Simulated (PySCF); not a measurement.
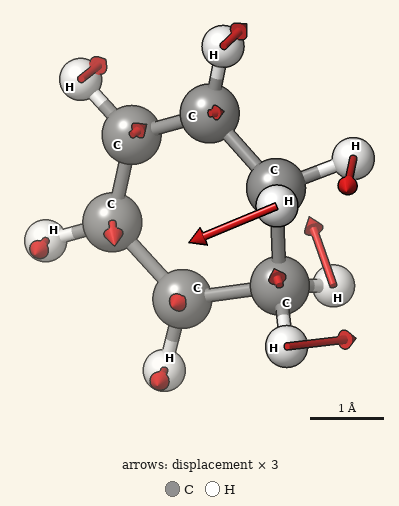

A relaxation of C₆H₈. The starting structure is drawn; red arrows show the displacements, magnified 3 times. The two geometries are superimposed by the best rigid fit.

A ball-and-stick model, seen at a tilt.

The start comes from MMFF94s. Its atoms were then displaced at random by about 0.03 Å.

Level of theory: PBE0-D3(BJ)/def2-SVP geometry optimisation, gas phase in PySCF. 

### Atoms of which element are displaced furthest, and by how much?

Hydrogen: up to 0.47 Å, against 0.15 Å for carbon.

### What happened in the run?

The atom that moves furthest after the best rigid fit is an H atom (0.47 Å). Largest moves by element: H 0.47 Å, C 0.15 Å. Among the contacts that change: C–C 1.350 → 1.463 Å, C–C 1.441 → 1.344 Å, C–C 1.418 → 1.503 Å, C–H 1.026 → 1.109 Å. Among the angles between lasting bonds that change: C–C–C 122.5° → 111.9°, H–C–H 97.8° → 105.8°, H–C–H 113.0° → 105.8°. Among other motions, torsion angles change about C–C by about 30°. Over 12 geometry steps the energy falls by 1.191 eV. The run took 94 s on 1 thread of Intel(R) Xeon(R) Platinum 8259CL CPU @ 2.50GHz, on a shared host.
